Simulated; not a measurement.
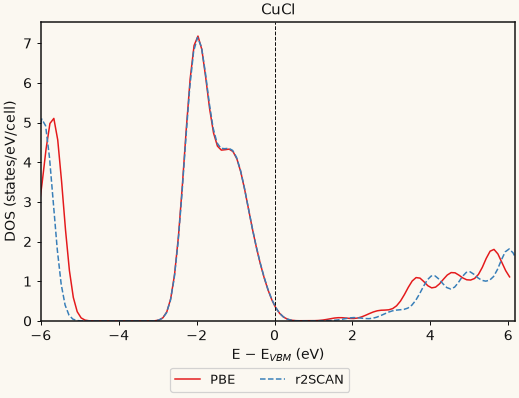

Total densities of states of zincblende CuCl, space group F-43m (No. 216), 2 atoms in the primitive cell, relaxed with r2SCAN, then under −3.72 % hydrostatic strain (cubic a = 5.158 Å), by two methods on the same cell. The DOS curves are built from the levels of the k mesh with Gaussians 0.55 eV wide, which also blur the band edges; ripples of that width can come from the mesh. Each is counted from its own valence-band top.

### How do the methods compare?

PBE gives a gap of 0.85 eV and r2SCAN gives a gap of 1.25 eV.

Settings. PBE: built-in PAW set, no spin polarisation, no spin-orbit coupling, 8×8×8 k mesh, 420 eV cutoff, Fermi-Dirac smearing of 0.02 eV. r2SCAN: built-in PAW set, no spin polarisation, no spin-orbit coupling, 8×8×8 k mesh, 500 eV cutoff, fixed occupations.

Gaps are the smallest over all k points computed. The cell is at 9 GPa in r2SCAN and 11 GPa in PBE. LDA, GGA and most meta-GGA functionals understate gaps. r2SCAN: the PAW data sets were made with another functional.

Wall times with 2 atoms in the input: PBE single point, 0.85 s; r2SCAN single point, 1.7 s. They ran on 4 threads (processor not recorded). Launch command: `dft run input.yaml --threads 4 --pin off --max-ram 3686MiB --backend cpu --events-out ev --progress --plain --runs-dir out`. This isn't a like-for-like benchmark. The program was a development build.
